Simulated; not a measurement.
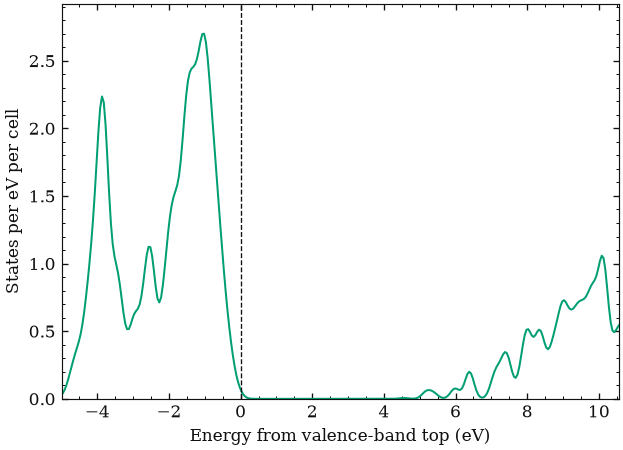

Density of states. Energies are counted from the top of the valence band. The curve is built from the levels of the k mesh with Gaussians 0.3 eV wide, which also blur the band edges.

System: MgO, space group Immm (No. 71), 2 atoms in the cell, rocksalt type, shear (xy) strain +5.4%.

Computed with an electronic-structure code: DFT, PBE, plane waves, PAW, no spin polarisation, 10×10×10 k mesh, 420 eV cutoff, Fermi-Dirac smearing of 0.02 eV.

Question: Is there a gap at the Fermi level, and how wide?

Answer: There is a gap; over the k points computed it is 4.56 eV (direct among those points).

Question: Where is the tallest peak of the filled states in the window?

Answer: Within the window shown, the tallest peak of the filled states lies 1.0 eV under the valence-band top, at about 2.7 states per eV and cell.

The cell is at 6 GPa in this functional.

The PBE single point behind this (2 atoms in its input) took 1.4 s of wall time on 4 threads of Intel Xeon Platinum 8259CL (Skylake/Cascade Lake). The host was shared with other jobs. The program was a development build.
